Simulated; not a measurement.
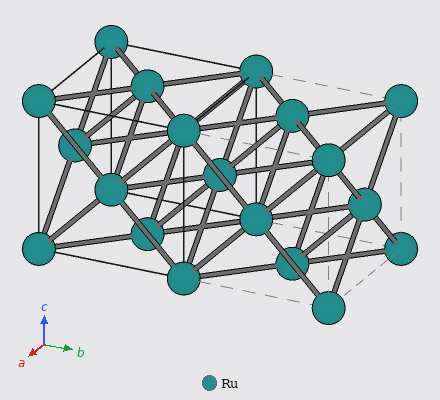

Ru (Fm-3m, No. 225): the geometry relaxed with DFT PBEsol, scalar-relativistic, plane waves, PAW; the starting structure was generated, so it need not be a known form of this composition.

Space group Fm-3m (No. 225). a = 3.769 Å, b = 3.769 Å, c = 3.769 Å, α = 90.00°, β = 90.00°, γ = 90.00°
```tsv
atom	site	symmetry	x	y	z
Ru	4a	m-3m	0.0000	0.0000	0.0000
```

Question: What will an iDPC-like image along [211] show? Simulated as the projected potential of neutral atoms (B = 0.5 Å²) blurred by a 0.55 Å probe, the thin-sample limit of integrated differential phase contrast. The speckle of an amorphous layer was added.

Answer: The columns repeat on a rectangular net of 1.33 × 2.18 Å (plane group p2mm). All columns are alike (Ru). The shortest distance between visible columns is 1.33 Å in projection. Along the beam the structure repeats every 4.62 Å (by the cell; the image doesn't show it).

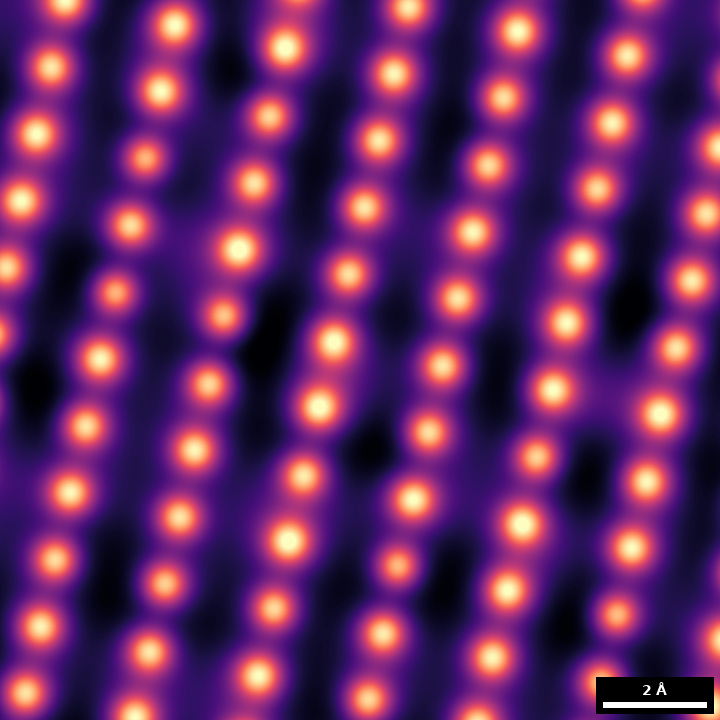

The simulated image.

The PBEsol cell relaxation behind this took 47 s of wall time on one thread (processor not recorded). The program was a development build.
